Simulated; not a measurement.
# Zn₂O₅: what the fields show

```
Zn O
1.0
     3.39348    0.00000    0.00000
    -1.69674    2.93884    0.00000
     0.00000    0.00000   23.78380
Zn O
4 10
Direct
  0.66667 0.33333 0.85301
  0.33333 0.66667 0.14699
  0.66667 0.33333 0.05027
  0.33333 0.66667 0.94973
  0.00000 0.00000 0.47438
  0.00000 0.00000 0.52562
  0.66667 0.33333 0.69783
  0.66667 0.33333 0.64659
  0.33333 0.66667 0.30217
  0.33333 0.66667 0.35341
  0.33333 0.66667 0.85080
  0.66667 0.33333 0.14920
  0.33333 0.66667 0.04956
  0.66667 0.33333 0.95044
```

Space group P-3m1; a generated structure, not necessarily the stable one; spin-polarised.

All numbers below come from DFT PBE, scalar-relativistic, plane waves, PAW.

The density is the valence pseudo-density of a PAW calculation; it isn't the true density close to the nuclei.

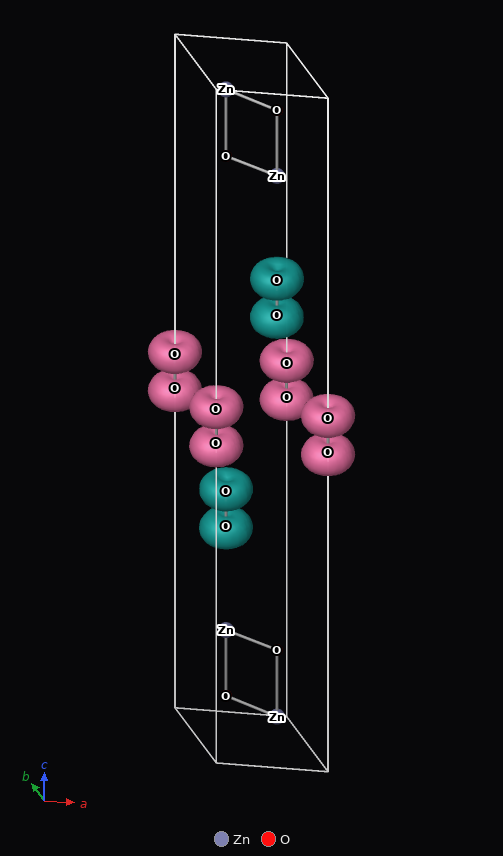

Figure 1. Isosurfaces of the spin density (up minus down) at +0.15 (teal) and −0.15 e/Å³ (pink), seen at an oblique angle. Sticks mark near contacts.

**Where is the spin, and how is it ordered?**

The largest spin moments sit on O: +0.6 μB (×4) and −0.6 μB (×2) in one cell of 14 atoms: ferrimagnetic (opposed moments on unlike sites) in this solution. The cell of the calculation (14 atoms) carries 2.0 μB of net spin moment.

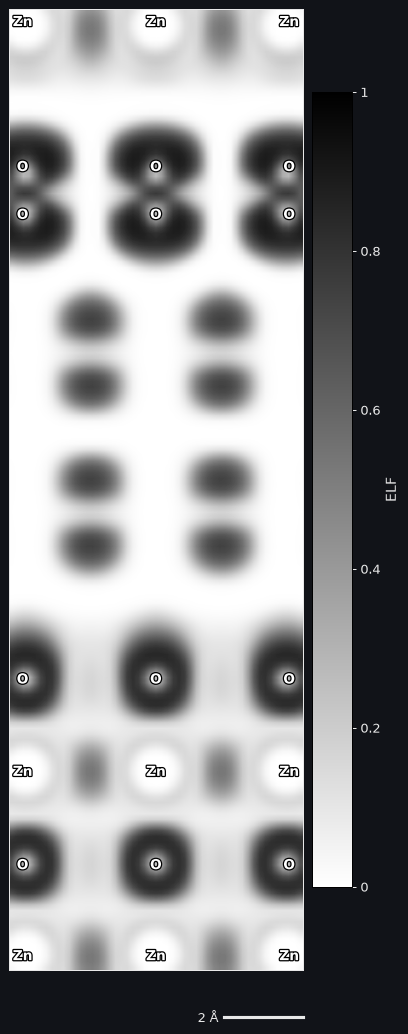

Figure 2. ELF on the (100) plane of the conventional cell.

**Describe what can be read from this map.**

Atoms in the plane: Zn and O. O–O (1.22 Å): the ELF peaks at about 0.80 between the atoms (inside overlapping PAW spheres, so only a guide), as expected for localised, covalent bonding. The ELF also peaks beside O, away from the bonds: non-bonding electrons, paired or unpaired.

**Metal or insulator at this level of theory?**

It is gapped, with a Kohn–Sham gap of 0.35 eV on the k-point mesh (the band edges may lie off the mesh, which would make the gap smaller).

Timing: the run behind this (14 atoms in its input, 2 SCF iterations) took 5.4 min (wall time) on one thread of Intel Xeon at 2.7 GHz, with a peak memory of 1.9 GiB. Launch command: `dft run input.yaml --threads 1 --pin off --max-ram 2560MiB --backend cpu --events-out ev --progress --plain --runs-dir out`. The host was shared with other jobs. The program was a development build.
